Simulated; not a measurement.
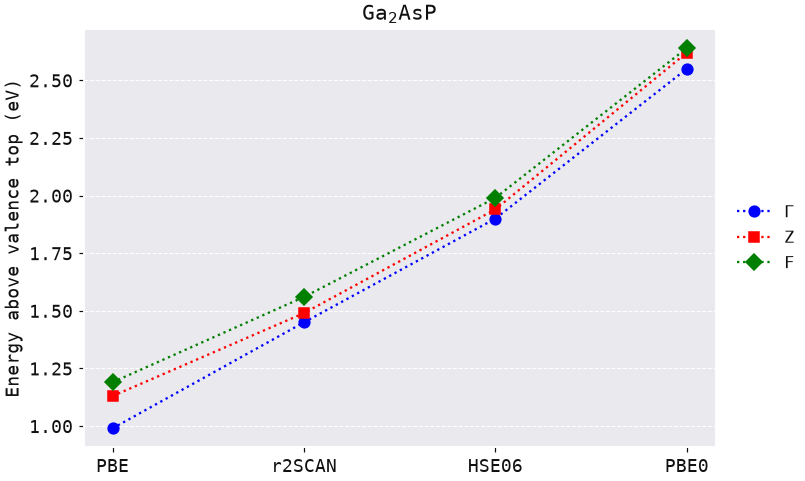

Lowest conduction level at each named k point, counted from the valence-band top at Γ, by several methods on one cell of Ga₂AsP (ordered alloy on zincblende lattice), space group R3m, 8 atoms in the primitive cell, relaxed with r2SCAN; a = 3.931 Å, c = 38.499 Å (hexagonal axes). All runs are without spin-orbit coupling and carry no moments. In reduced coordinates of the cell that was run, Z is (0.5, 0.5, 0.5) and F is (0.5, 0.5, 0).

Question: Does HSE06 shift these levels rigidly from PBE?

Answer: The shifts are +0.91 eV at Γ, +0.81 eV at Z and +0.80 eV at F, and at points that aren't plotted +0.68 eV (L), +0.73 eV (B) and +0.72 eV (Q): over the named points that both runs hold, a spread of 0.23 eV on a mean of 0.78 eV, so one shift describes them only roughly.

Question: How do the methods rank at Γ?

Answer: From low to high: PBE 0.99, r2SCAN 1.45, HSE06 1.90, PBE0 2.55 eV.

| method | program | Γ (eV) | Z (eV) | F (eV) |
| --- | --- | --- | --- | --- |
| PBE | unnamed code | 0.99 | 1.13 | 1.19 |
| r2SCAN | unnamed code | 1.45 | 1.49 | 1.56 |
| HSE06 | unnamed code | 1.90 | 1.94 | 1.99 |
| PBE0 | unnamed code | 2.55 | 2.62 | 2.64 |

Settings. PBE: built-in PAW set, 8×8×8 k mesh, 420 eV cutoff, Fermi-Dirac smearing of 0.02 eV. r2SCAN: built-in PAW set, 8×8×8 k mesh, 500 eV cutoff, fixed occupations. HSE06: built-in PAW set, 4×4×4 k mesh, 420 eV cutoff, fixed occupations. PBE0: built-in PAW set, 4×4×4 k mesh, 420 eV cutoff, fixed occupations.

Spin-orbit coupling is left out, which matters for As. The cell was built by a generator and needn't be a form met in nature. r2SCAN, HSE06 and PBE0: the PAW data sets were made with another functional. LDA, GGA and most meta-GGA functionals understate gaps. HSE06 and PBE0: the k mesh is coarse, so the values aren't converged, least of all with exact exchange. In reduced coordinates of the cell that was run, L is (0.5, 0, 0), B is (0.828, 0.5, 0.172) and Q is (0.664, 0.336, 0).

Wall-clock times with 8 atoms in the input: PBE band structure, 24 s; r2SCAN single point, 36 s; PBE0 single point, 4.2 min; HSE06 single point, 4.3 min. They ran on 4 threads of Arm Neoverse V1. Launch command: `dft run input.yaml --threads 4 --pin off --max-ram 6451MiB --backend cpu --events-out ev --progress --plain --runs-dir out`. Each time covers all that its run computed. The hosts were shared with other jobs. The program was a development build.
